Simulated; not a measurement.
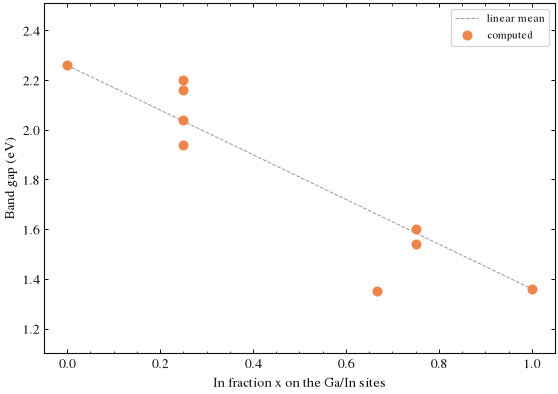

Band gap against composition for ordered alloys between GaP (x = 0) and InP (x = 1) on the zincblende lattice, each cell relaxed with r2SCAN. Gaps are the smallest over the k points computed, and direct or indirect in the zone of each ordered cell. HSE06, built-in PAW set, no spin polarisation, no spin-orbit coupling.

Q: How large is the bowing?

A: With b = (linear mean − gap)/[x(1 − x)], the cells give 0.0 eV for InGa$_{3}$P$_{4}$ (Cm), 0.5 eV for InGa$_{3}$P$_{4}$ (Amm2), −0.6 eV for InGa$_{3}$P$_{4}$ (Pmm2), −0.9 eV for InGa$_{3}$P$_{4}$ (P-4m2), 1.4 eV for In$_{2}$GaP$_{3}$ (P3m1), 0.2 eV for In$_{3}$GaP$_{4}$ (P-4m2) and −0.1 eV for In$_{3}$GaP$_{4}$ (famatinite order).

| cell | x | atoms | space group | volume (Å³/atom) | gap (eV) | kind |
| --- | --- | --- | --- | --- | --- | --- |
| GaP | 0.00 | 2 | F-43m | 20.24 | 2.26 | indirect |
| InGa$_{3}$P$_{4}$ | 0.25 | 8 | Cm | 21.55 | 2.04 | direct |
| InGa$_{3}$P$_{4}$ | 0.25 | 8 | Amm2 | 21.59 | 1.94 | direct |
| InGa$_{3}$P$_{4}$ | 0.25 | 8 | Pmm2 | 21.53 | 2.16 | nearly direct |
| InGa$_{3}$P$_{4}$ | 0.25 | 8 | P-4m2 | 21.55 | 2.20 | nearly direct |
| In$_{2}$GaP$_{3}$ | 0.67 | 6 | P3m1 | 23.92 | 1.35 | direct |
| In$_{3}$GaP$_{4}$ | 0.75 | 8 | P-4m2 | 24.32 | 1.54 | direct |
| In$_{3}$GaP$_{4}$ | 0.75 | 8 | I-42m (famatinite order) | 24.27 | 1.60 | direct |
| InP | 1.00 | 2 | F-43m | 25.77 | 1.36 | direct |

The end compounds differ in kind (GaP indirect, InP direct), so a band edge changes place along the series and b mixes that crossover with true bowing. The end compounds differ by 8.4 % in lattice parameter (cube root of the volume). Small ordered cells aren't random alloys; their gaps depend on the ordering. The PAW data sets were made with another functional. InGa$_{3}$P$_{4}$, In$_{2}$GaP$_{3}$, In$_{3}$GaP$_{4}$ and InP: spin-orbit coupling is left out, which matters for In. GaP, InGa$_{3}$P$_{4}$, In$_{2}$GaP$_{3}$, In$_{3}$GaP$_{4}$ and InP: the k mesh is thin for exact exchange. InGa$_{3}$P$_{4}$, In$_{2}$GaP$_{3}$ and In$_{3}$GaP$_{4}$: the cell was built by a generator and needn't be a form met in nature. InGa$_{3}$P$_{4}$: the k mesh is coarse, so the values aren't converged, least of all with exact exchange.

Time and hardware: 9 timed runs behind this (HSE06 single point; inputs of 2 to 8 atoms) took 35 s to 3.6 min of wall time each (median 1.8 min), on 2 to 4 threads of various AMD EPYC, Arm Neoverse and Intel Xeon processors (where recorded), plus one NVIDIA H100 GPU for 2 of the runs. Launch command of the longest: `dft run input.yaml --threads 4 --pin off --max-ram 6451MiB --backend cpu --events-out ev --progress --plain --runs-dir out`. Some hosts were shared, and the program was a development build.
